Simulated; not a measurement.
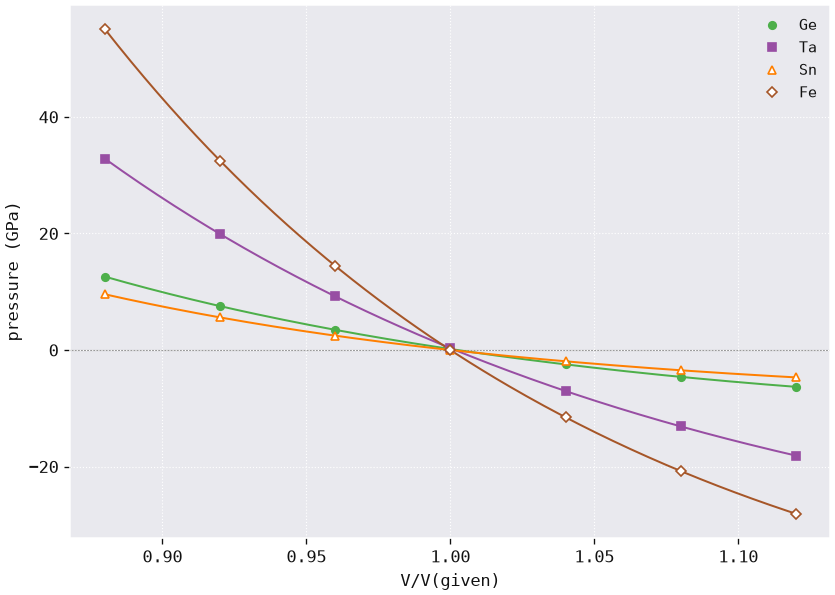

Computed with an electronic-structure code: plane-wave DFT, scalar-relativistic PAW made under PBE with cores redone for the functional, no dispersion; the given relaxed cell is scaled uniformly, energy at zero smearing counts from the unscaled cell, pressure at the given Fermi-Dirac smearing is positive in compression. Level: PBEsol, no spin polarisation.

- wave cutoff: 420 eV
- smearing width: 0.1 eV

**Figure.** Pressure against V/V(given), with one curve for each element, for Fe, Ge, Sn and Ta (all in space group P6_3/mmc (No. 194)).

Settings that differ: Ge: k mesh 14×14×8; Ta: k mesh 14×14×7; Sn: k mesh 12×12×7; Fe: k mesh 17×17×9; V(given) differs: Ge 18.35 Å³/atom, Ta 18.12 Å³/atom, Sn 26.23 Å³/atom, Fe 9.83 Å³/atom.

The fitted equilibrium volumes, smallest first, are Fe 9.81, Ta 18.13, Ge 18.39, Sn 26.18 Å³/atom. The fitted bulk moduli, smallest first, are Sn 55, Ge 73, Ta 201, Fe 324 GPa. For Ge, the pressure falls from 12.59 GPa at V/V(given) 0.88 to −6.32 GPa at 1.12, and changes sign near 1.00. For Ta, the pressure falls from 32.82 GPa at V/V(given) 0.88 to −18.12 GPa at 1.12, and changes sign near 1.00. For Sn, the pressure falls from 9.56 GPa at V/V(given) 0.88 to −4.70 GPa at 1.12, and changes sign near 1.00.

Limits of the calculation: held non-magnetic: a magnetic state may lie lower (Fe).

Timing: 28 timed runs behind this (PBEsol equation of state; inputs of 2 atoms) took 1.4 to 3.3 s of wall time each (median 1.9 s), on 2 threads of Arm Neoverse V1 or Arm Neoverse V2 (where recorded). Some hosts were shared with other jobs. The program was a development build.
